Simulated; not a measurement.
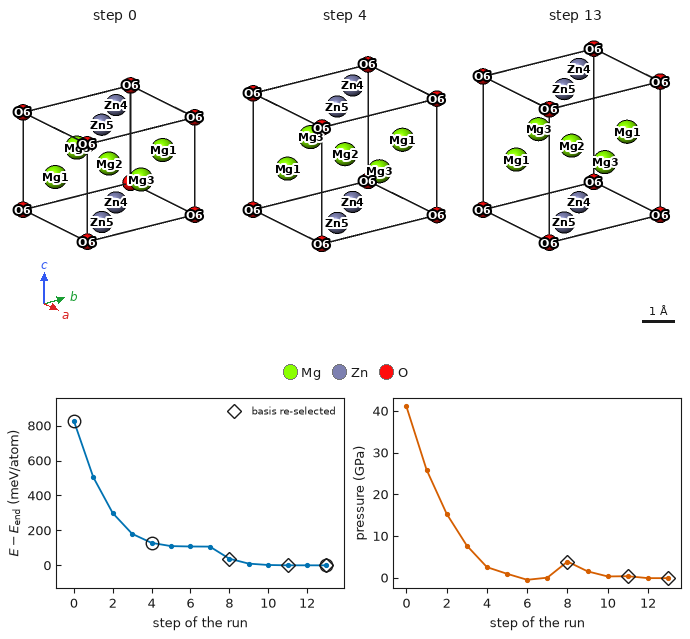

Frames of a relaxation of a crystal of Mg3Zn2O (a generated structure, set up in P6/mmm) (coarse preliminary run), marked on the history of the run. Style: ball-and-stick. Shown: the cell of the calculation, slightly off an axis.

All numbers below come from DFT PBE, scalar-relativistic, plane waves, PAW.

The input:
```yaml
crystal:
  lattice:
    - [5.55274319, 0.0, 0.0]
    - [-2.7763716, 4.80881667, 0.0]
    - [0.0, 0.0, 3.17752228]
  atoms:
    - { symbol: Mg, position: [0.5, 0.0, 0.5] }
    - { symbol: Mg, position: [0.5, 0.5, 0.5] }
    - { symbol: Mg, position: [0.0, 0.5, 0.5] }
    - { symbol: Zn, position: [0.33333333, 0.66666667, 0.0] }
    - { symbol: Zn, position: [0.66666667, 0.33333333, 0.0] }
    - { symbol: O, position: [0.0, 0.0, 0.0] }
basis:
  ecutwfc: 420
kpoints:
  mp_grid: { grid: [6, 6, 6] }
hamiltonian:
  xc: pbe
scf:
  occupations: { method: gaussian, width: 0.1 }
  lower_state_search: "off"
output:
  forces: true
  stress: true
  eigenvalues: true
relax:
  adjacent_minimum: "off"
  f_tol: 0.04
  max_steps: 70
  cell: { stress_tol: 0.4 }
```

Launched with:
```bash
dft run input.yaml --threads 1 --pin off --max-ram 2560MiB --backend cpu --events-out ev --progress --plain --runs-dir out
```

### What happens along the run?

No atom moves by more than 0.005 Å relative to the cell. Cell: a = b 5.553 → 5.726 Å (+3.1 %), c 3.178 → 4.351 Å (+36.9 %). Volume +45.6 %. Some distances before and after: Mg1–Zn4 2.257 → 2.732 Å, Mg1–Mg2 2.776 → 2.863 Å. The space group stays P6/mmm (No. 191). After 10 accepted moves (13 points after the start) the energy has fallen by 827 meV per atom. All forces vanish by symmetry, so only the cell relaxes. The pressure goes from 41.08 to −0.09 GPa. At 3 points the geometry stayed and the basis and grid were re-selected for the new cell (energy shift of 69.1 meV per atom at most each time). Energy changes below include the shifts from bases selected anew. From step 0 to 4: volume +37.0 %, energy −698 meV per atom. From step 4 to 13: volume +6.3 %, energy −129 meV per atom.

```
step  E − E(0), meV/atom  pressure, GPa  volume, Å³/atom                      note
   0                0.00          41.08           14.141                          
   1             -322.44          25.93           15.520                          
   2             -527.90          15.33           16.913                          
   3             -646.78           7.71           18.276                          
   4             -698.47           2.54           19.367                          
   5             -717.14           0.95           19.300                          
   6             -719.33          -0.49           19.289                          
   7             -719.95           0.02           19.278                          
   8             -789.04           3.88           19.278  same geometry, new basis
   9             -817.46           1.53           20.020                          
  10             -825.22           0.31           20.343                          
  11             -827.13           0.37           20.343  same geometry, new basis
  12             -827.12          -0.09           20.593                          
  13             -827.32          -0.09           20.593  same geometry, new basis
```

Limits of the set-up: without a dispersion correction the spacing of layers or molecules that only dispersion holds together is unreliable.

The PBE cell relaxation behind this (6 atoms in its input) took 3.2 min (wall time) on one thread of Intel Xeon at 2.5 GHz (Skylake/Cascade Lake), with a peak memory of 0.46 GiB. The host was shared, so the time is rough. The program was a development build.
